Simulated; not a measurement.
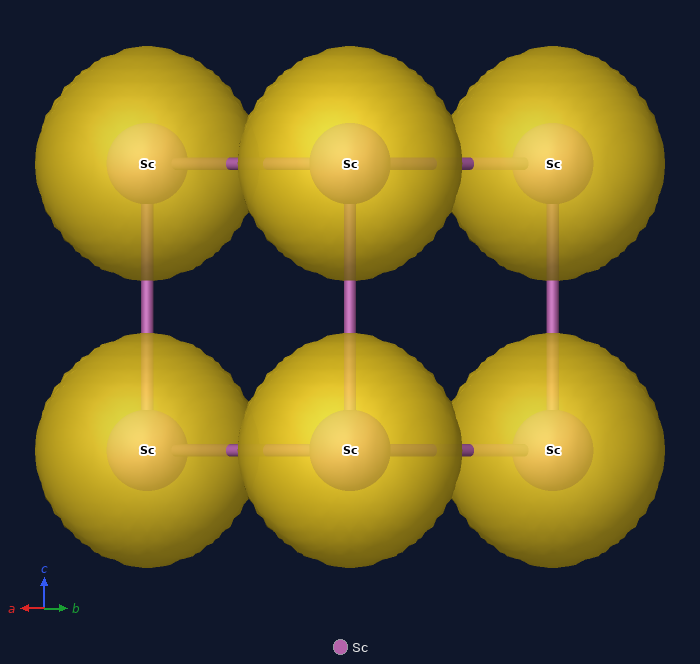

*Sc. Isosurface of the valence pseudo-density at 0.2 e/Å³ (yellow), seen along [110]. Sticks mark near contacts.*

Space group Pm-3m; set up as Sc, simple cubic; a generated structure, not necessarily the stable one; changed on purpose from its base cell (volume × 0.92); computed pressure about 3 GPa in this cell; spin-polarised.

Computed with DFT, r2SCAN, plane waves (500 eV) with PAW, scalar-relativistic.

```yaml
crystal:
  lattice:
    - [2.89086, 0.00000, 0.00000]
    - [0.00000, 2.89086, 0.00000]
    - [0.00000, 0.00000, 2.89086]
  atoms:
    - { symbol: Sc, position: [0.00000, 0.00000, 0.00000] }
```

Q: Which contacts does the surface bridge?

A: At this value the density breaks into separate islands; it holds about 80 % of the electrons treated as valence (semicore included). It bridges none of the near contacts. It is pinched off along the shortest Sc–Sc (2.89 Å) contacts. On the grid the lowest density along these lines, outside the cores, is 0.15 e/Å³ (Sc–Sc, 2.89 Å).

Q: Which magnetic arrangement did the calculation end in?

A: Parallel moments, as they must be, since the calculation's own cell holds one magnetic site; site moments Sc: +0.7 μB in one cell of 1 atoms.

Q: Metal or insulator at this level of theory?

A: It has no gap at the Fermi level in this calculation.

Run time: a run of the r2SCAN equation of state behind this took 10 s of wall time on 2 threads of Arm Neoverse N1, with a peak memory of 0.36 GiB. The command was `dft run input.yaml --threads 2 --pin off --max-ram 6144MiB --backend cpu --events-out ev --progress --plain --runs-dir out`. The host was shared, so the time is rough. The program was a development build.
